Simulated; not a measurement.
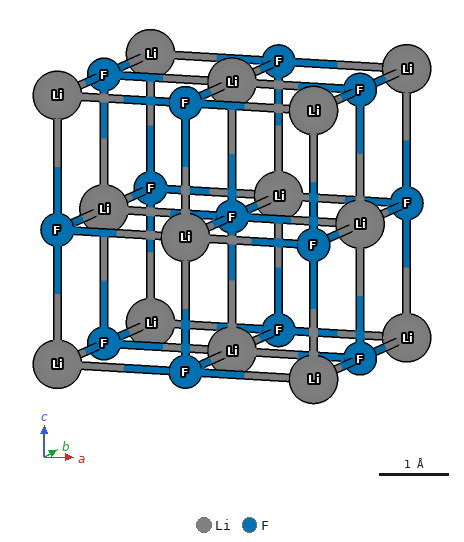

The structure (ball-and-stick view of the cell 4 times as large as that of the calculation, set on its symmetry axes, seen slightly off an axis). An atom can appear more than once, as a periodic image. Near neighbours in the periodic cell (some may lie outside the picture): Li has 6 F at 1.99 Å; F has 6 Li at 1.99 Å.

## Band-structure calculation of LiF

System: LiF (Fm-3m, 2 atoms in the cell).
Method: DFT, PBE, plane waves, PAW, no spin polarisation.

The structure was built on a prototype by a generator. The geometry comes from this level: r2SCAN (a point of a series of strains).

**What the program printed**
```
scf.n_extra_bands = 4 over 5 filled bands (N_el = 10.0): the run solves 9 bands
Engine: dft, aarch64-unknown-linux-gnu
Pseudopotentials: kind: paw
Pseudopotential: Li, paw, valence charge 3, recommended cutoff 420 eV (normal), Li.paw
Pseudopotential: F, paw, valence charge 7, recommended cutoff 420 eV (normal), F.paw
Functional definition: PBE
  parameter kappa = 0.804
  parameter beta = 0.06672455060314922
  exchange = pbe_x(kappa = kappa, mu = beta*pi^2/3)
  correlation = pbe_c(beta = beta)
Crystal: 2 atoms, lattice volume = 15.877 Å³
Basis set: ecut = 420 eV, 331 PW (Γ), exchange–correlation on 40×40×40 points (8 copies of the dense FFT grid, shifted against one another)
Bands: 9, of which v1, the nominal top of the filled ones, is band 5 counted from 1 (4 counted from 0)
Symmetry: 48 space group operations
Space group: Fm-3m (ITA 225), of the structure as read, at distance tolerance 2.5e-5 Å
k-points: 47 of 1000
Non-local potential: Li, projectors of the file, l = 0: 3, l = 1: 2, l = 2: 1
Non-local potential: F, projectors of the file, l = 0: 2, l = 1: 2, l = 2: 1
PAW form: soft (Blöchl's): semilocal exchange-correlation on the pseudo side does not see the compensation charge
PAW one-centre angular grid: Li, 110 points (default); XC on 64 Gauss nodes
PAW one-centre angular grid: F, 110 points (default); XC on 64 Gauss nodes
Initial density: superposition of atomic densities (neutral atoms: chi_scale 0, normalization atom), corrected by the library's trained network
Initial wavefunctions: pseudopotential atomic-orbital guess
Functional: x = pbe(κ = 0.804, μ = 0.2195149727645171), c = pbe(β = 0.06672455060314922)
SCF iter   1: F=—  HF=-1016.158127 eV  |F-HF|=—  |Δ(HF+E_count)|=         —  Δρ=4.94e-4  dr2=4.53e-6  ethr=1.77e-3  ⟨swp⟩=5.8  Hψ=2669  notcnv=0
preconditioner: auto → none  [insulator: Δε(μ)=9.335 eV  Ē_g=22.995 eV  σ=0.020 eV  W_gap=1.00  n_scr=0 (ndim 8)  ℏωp=26.4 eV  f_vac=0.000  D(μ)=0.00/eV (n_scr^D=0)  ε∞_Penn≈2.3]
SCF iter   2: F=—  HF=-1016.158217 eV  |F-HF|=—  |Δ(HF+E_count)|=   9.06e-5  Δρ=4.51e-4  dr2=1.70e-5  ethr=4.53e-8  ⟨swp⟩=2.1  Hψ=1040  notcnv=0
SCF iter   3: F=—  HF=-1016.158239 eV  |F-HF|=—  |Δ(HF+E_count)|=   2.13e-5  Δρ=1.77e-4  dr2=5.70e-7  ethr=4.53e-8  ⟨swp⟩=2.0  Hψ=611  notcnv=0
SCF iter   4: F=—  HF=-1016.158258 eV  |F-HF|=—  |Δ(HF+E_count)|=   1.95e-5  Δρ=1.86e-4  dr2=3.10e-6  ethr=5.70e-9  ⟨swp⟩=2.0  Hψ=658  notcnv=0  recentre
SCF iter   5: F=—  HF=-1016.158258 eV  |F-HF|=—  |Δ(HF+E_count)|=   1.26e-7  Δρ=5.82e-5  dr2=3.09e-7  ethr=5.70e-9  ⟨swp⟩=2.0  Hψ=611  notcnv=0
SCF iter   6: F=-1016.158258 eV  HF=-1016.158258 eV  |F-HF|=2.12e-8  |Δ(HF+E_count)|=   1.59e-7  Δρ=1.60e-5  dr2=2.66e-8  ethr=1.00e-9  ⟨swp⟩=4.1  Hψ=1903  notcnv=0
SCF 1 converged in 6 iterations: F = -1016.158258 eV  dr2 = 2.66e-8
  greatest PAW one-centre occupation: 1.000 electrons in one spin orbital (limit 2), on the Li atom at site 0 (counted from 0), in its partial waves of l = 0
NSCF: frozen V_eff on 7 k-points
SCF converged after 6 iterations
Free energy (F): -1016.158258 eV
Harris-Foulkes:  -1016.158258 eV  (|F-HF|=2.12e-8)
Internal energy: -1016.158258 eV  (E = F + TS)
E sigma→0 (E₀):  -1016.158258 eV
Fermi energy:    5.937626 eV
--- Per-component energies (eV) ---
  E_band       = -115.585063
  E_kinetic    = 231.013995
  E_local      = -632.716681  (includes V_loc(G=0)·N_el)
  E_nonlocal   = 40.442575
  E_hartree    = 221.376887
  E_xc         = -91.931197
  E_vxc        = -117.938199  (∫ρ·V_xc dr)
  E_paw        = -221.874155  (= ΣΔE_a)
  E_vpaw       = -79.138255  (= ΣTr[D̂ρ^β])
  E_aug_tail   = 0.002163  (compensation charges beyond the density's cutoff)
  E_ewald      = -562.471845
  E_smearing   = -0.000000  (= −TS)
  E_closure    = -0.000000  (closes the sum)
  Σ components = -1016.158258   (vs F -1016.158258, Δ=0.00e0)
--- Forces (eV/Å), atoms counted from 1 ---
  atom   1  Li    -0.00000000    -0.00000000     0.00000000
  atom   2  F      0.00000000    -0.00000000     0.00000000
  max |Σ_I F_I| component: 3.44e-29 eV/Å
--- Stress (GPa, compression-positive) ---
        4.422391       0.000000       0.000000
        0.000000       4.422391       0.000000
        0.000000      -0.000000       4.422391
  P = ⅓ Tr σ = 4.4224 GPa (44.224 kbar)
--- Band table (eV; the first three rows and the last of 47) ---
  k-point 0: bands = ["-39.5915", "-18.8139", "1.2331", "1.2331", "1.2331", "10.5813", "25.5687", "25.5687", "25.5687"]
  k-point 1: bands = ["-39.5852", "-18.7735", "0.9372", "1.2095", "1.2095", "10.8736", "22.8027", "24.2699", "24.2699"]
  k-point 2: bands = ["-39.5687", "-18.6652", "0.2254", "1.1488", "1.1488", "11.5181", "20.3143", "22.7466", "22.7466"]
  k-point 46: bands = ["-39.5076", "-18.1022", "-1.2386", "-0.5996", "0.3897", "16.4223", "16.7158", "18.9685", "20.9545"]
```

**File bands.tsv**
```
# k_distance	band_0	band_1	band_2	band_3	band_4	band_5	band_6	band_7	band_8
# fermi_ev = 5.937626
# lock_threshold_ev = 1e-6
# [0, 0, 0] at k_distance = 0.000000
# [0.5, 0, 0.5] at k_distance = 1.574834
# [0.625, 0.25, 0.625] at k_distance = 2.131622
# [0.375, 0.375, 0.75] at k_distance = 3.096008
# [0.5, 0.5, 0.5] at k_distance = 4.060393
# [0.5, 0.25, 0.75] at k_distance = 5.173969
# [-0.0625, 0, 0.0625] at k_distance = 6.867374
# levels_relative_to = fermi_ev
# free_energy_ev = -1016.158258
# largest_residual_norms_ev = 1.311e-4 4.749e-4 3.285e-4 6.196e-4 6.746e-4 5.846e-4 7.413e-4 6.034e-4 8.352e-4
0.000000	-45.529113	-24.751503	-4.704553	-4.704553	-4.704553	4.643680	19.631122	19.631122	19.631122
1.574834	-45.446352	-24.012994	-7.826504	-5.742430	-5.742430	10.390237	11.930262	13.102939	15.875381
2.131622	-45.446910	-24.060349	-7.302481	-6.322853	-5.467951	9.998077	10.464692	14.081001	15.267350
3.096008	-45.446910	-24.060349	-7.302481	-6.322853	-5.467951	9.998077	10.464692	14.081001	15.267350
4.060393	-45.463234	-24.298464	-7.306748	-4.939487	-4.939487	6.244998	12.381582	14.434291	14.434291
5.173969	-45.445156	-24.042677	-6.864104	-6.864104	-5.527031	10.595385	10.595385	13.019230	14.937099
6.867374	-45.522564	-24.709243	-4.982218	-4.788502	-4.702903	4.952898	16.993561	17.804713	18.707814
```

**File rho_z.tsv**
```
# z_ang	rho[e/angstrom^3]
# format = dft-planar-average/11
# lattice	0.000000000	1.994871741	1.994871741
# lattice	1.994871741	0.000000000	1.994871741
# lattice	1.994871741	1.994871741	0.000000000
# sites	2
# site	3	0.000000000	0.000000000	0.000000000
# site	9	1.994871741	1.994871741	1.994871741
0.000000	5.669435e-1
0.141059	5.190916e-1
0.282117	4.078394e-1
0.423176	3.056000e-1
0.564235	2.748857e-1
0.705294	3.416211e-1
0.846352	5.058162e-1
0.987411	7.490146e-1
1.128470	1.019442e0
1.269529	1.233835e0
1.410587	1.315416e0
1.551646	1.233835e0
1.692705	1.019442e0
1.833764	7.490146e-1
1.974822	5.058162e-1
2.115881	3.416211e-1
2.256940	2.748857e-1
2.397998	3.056000e-1
2.539057	4.078394e-1
2.680116	5.190916e-1
```

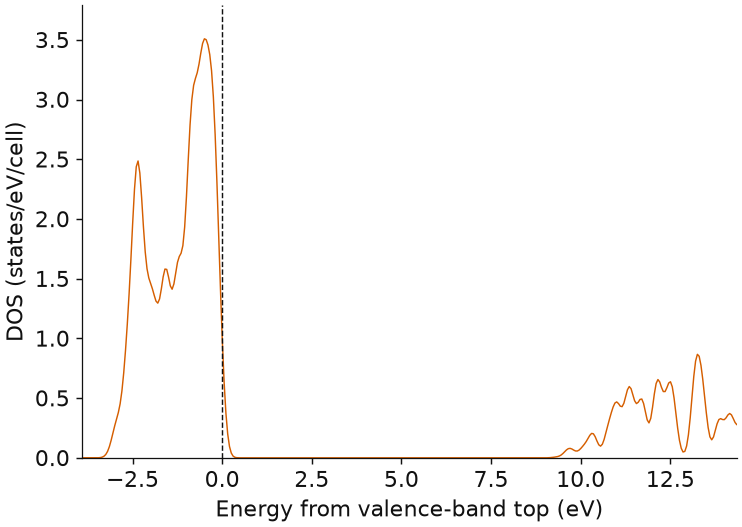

Density of states (the curve is built from the levels of the k mesh with Gaussians 0.3 eV wide, which also blur the band edges), with energies from the valence-band top. There is a gap of 9.35 eV on the k-point mesh. Small ripples come from the finite k-point mesh.

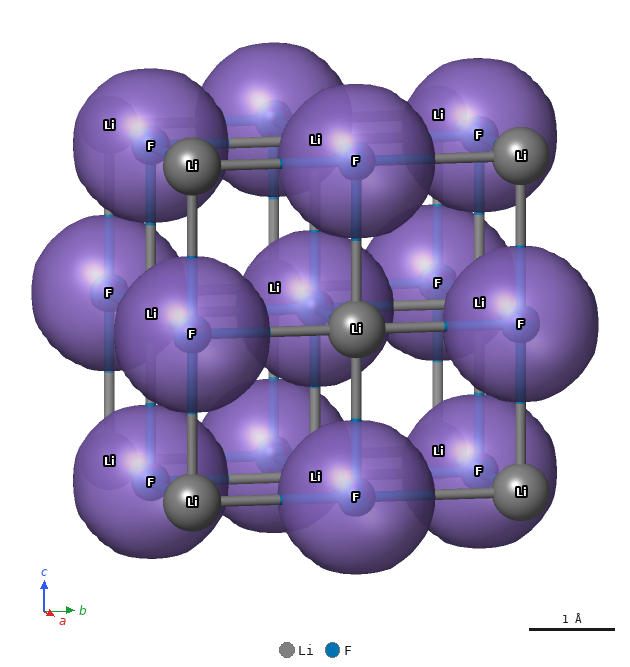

Isosurface of the ELF at 0.6 (purple), seen at an oblique angle. Core shells and regions of very low density are left out. Sticks mark near contacts. The outline is the cell set on symmetry axes. Values along some short contacts: Li–F (1.99 Å): the ELF is about 0.40 at the midpoint. In a PAW calculation such maps are meaningful between the atoms, not at the nuclei.

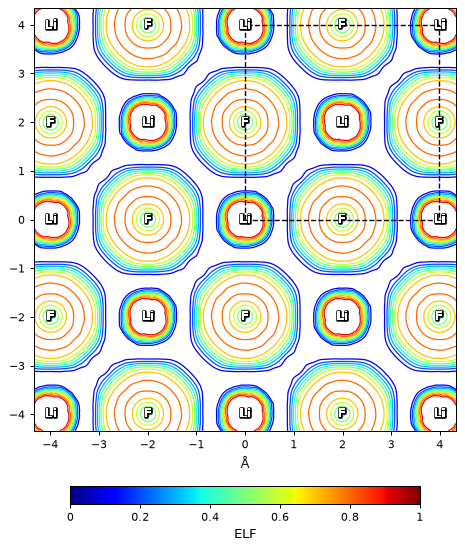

ELF on the (100) plane of the conventional cell. Li–F (1.99 Å): the ELF is about 0.40 at the midpoint. The strong features right at Li lie inside the PAW spheres (semicore, d or f shells) and say nothing about bonding.

The run was set up as follows.

**Input**
```yaml
crystal:
  lattice:
    - [0.0, 1.9948717406, 1.9948717406]
    - [1.9948717406, 0.0, 1.9948717406]
    - [1.9948717406, 1.9948717406, 0.0]
  atoms:
    - { symbol: Li, position: [0.0, 0.0, 0.0] }
    - { symbol: F, position: [0.5, 0.5, 0.5] }
kpoints:
  mp_grid: { grid: [10, 10, 10] }
  band_path:
    path:
      - [0.0, 0.0, 0.0]
      - [0.5, 0.0, 0.5]
      - [0.625, 0.25, 0.625]
      - [0.375, 0.375, 0.75]
      - [0.5, 0.5, 0.5]
      - [0.5, 0.25, 0.75]
      - [-0.0625, 0.0, 0.0625]
    npoints: 1
hamiltonian:
  xc: pbe
scf:
  occupations: { method: fermi_dirac, width: 0.02 }
  n_extra_bands: 4
output:
  forces: true
  stress: true
  eigenvalues: true
  write_density: true
  write_potential: true
  elf: true
  volumetric_format: npy
```

Launched with:
```bash
dft run input.yaml --threads 4 --pin off --max-ram 4608MiB --backend cpu --events-out ev --progress --plain --runs-dir out
```

**Key numbers**

```tsv
quantity	value
outcome	converged
space group (tolerance 0.01 Å)	Fm-3m (225)
electrons treated	10
free energy	−1016.1583 eV
Fermi energy	5.938 eV
gap on the k-point mesh	9.35 eV
pressure	4.42 GPa
largest force (length of the vector)	under 0.001 eV/Å
hardware	4 threads of Arm Neoverse V1, 24 GiB of memory available, shared host
peak memory	0.25 GiB
```

Time and hardware: the PBE single point behind this (2 atoms in its input) took 0.39 s on 4 threads of Arm Neoverse V1. The machine was shared, so the time is rough. The program was a development build.
